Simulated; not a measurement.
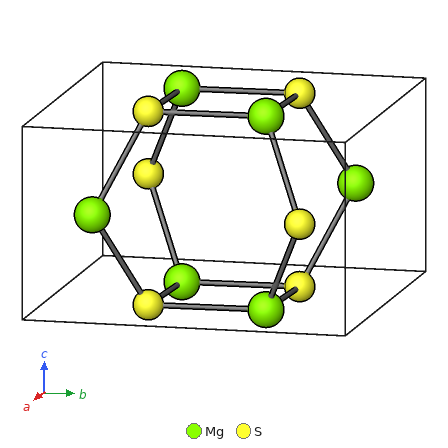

System: MgS, space group P4_2/mnm (No. 136) (cell built by us, not taken from a database). The picture shows the cell.

Input of the run:
```
crystal:
  lattice:
    - [6.8773205027, 0.0, 0.0]
    - [0.0, 6.8773205027, 0.0]
    - [0.0, 0.0, 4.0798208312]
  atoms:
    - { symbol: Mg, position: [0.6732446447, 0.6732446447, 0.0] }
    - { symbol: Mg, position: [0.8267553553, 0.1732446447, 0.5] }
    - { symbol: Mg, position: [0.3267553553, 0.3267553553, 0.0] }
    - { symbol: Mg, position: [0.1732446447, 0.8267553553, 0.5] }
    - { symbol: S, position: [0.8122174204, 0.8122174204, 0.5] }
    - { symbol: S, position: [0.6877825796, 0.3122174204, 0.0] }
    - { symbol: S, position: [0.1877825796, 0.1877825796, 0.5] }
    - { symbol: S, position: [0.3122174204, 0.6877825796, 0.0] }
basis:
  ecutwfc: 420
kpoints:
  mp_grid: { grid: [4, 4, 6] }
hamiltonian:
  xc: pbe
scf:
  occupations: { method: fixed }
output:
  eigenvalues: true
phonons:
  method: dfpt
  dielectric: true
  rigid_motions: translations
  eigenvectors: true
  qmesh: [1, 1, 2]
  temperatures: { t_max: 1000, t_step: 100 }
  qpath:
    path:
      - [[0.0, 0.0, 0.0], [0.0, 0.5, 0.0], [0.5, 0.5, 0.0], [0.0, 0.0, 0.0], [0.0, 0.0, 0.5], [0.0, 0.5, 0.5], [0.5, 0.5, 0.5], [0.0, 0.0, 0.5]]
      - [[0.0, 0.5, 0.0], [0.0, 0.5, 0.5]]
      - [[0.5, 0.5, 0.0], [0.5, 0.5, 0.5]]
    npoints: 8
```

Launched with:
```bash
dft run input.yaml --threads 1 --pin off --max-ram 2560MiB --backend cpu --events-out ev --progress --plain --runs-dir out
```

Computed with an electronic-structure code: harmonic phonon frequencies at the irreducible points of a q mesh with atoms at rest in the given cell, q in fractions of the reciprocal cell vectors, no long-range term at q = 0, imaginary frequencies are negative, the first points where there are many; plane waves with PAW datasets. Level: PBE, no spin polarisation.

```csv
setting,value
wave cutoff,420 eV
k mesh,4×4×6
occupations,fixed
pressure,0 GPa
phonon method,linear response
q mesh,1×1×2
```

What does the calculation give for the phonon frequencies at several wave vectors (in fractions of the reciprocal vectors of the given cell)?

No frequency is imaginary, so the structure is stable to these displacements at the wave vectors computed. The highest mode among the wave vectors computed lies at 368.3 cm⁻¹, at (0 0 −0.5) (at the zone centre itself the field of polar modes is left out).

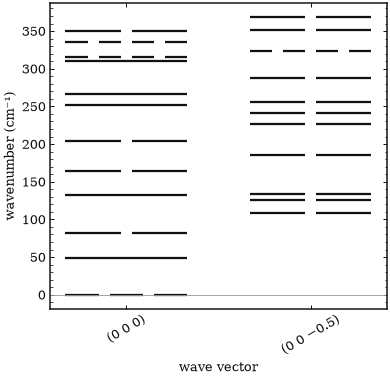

Imaginary frequencies are drawn as negative.

Note: response not fully shown to be converged on the k mesh.

Cost: the PBE phonon run behind this took 4.5 min of wall time on one thread of AMD EPYC 9R14 (Zen 4), with a peak memory of 1.8 GiB. The host was shared with other jobs. The program was a development build.
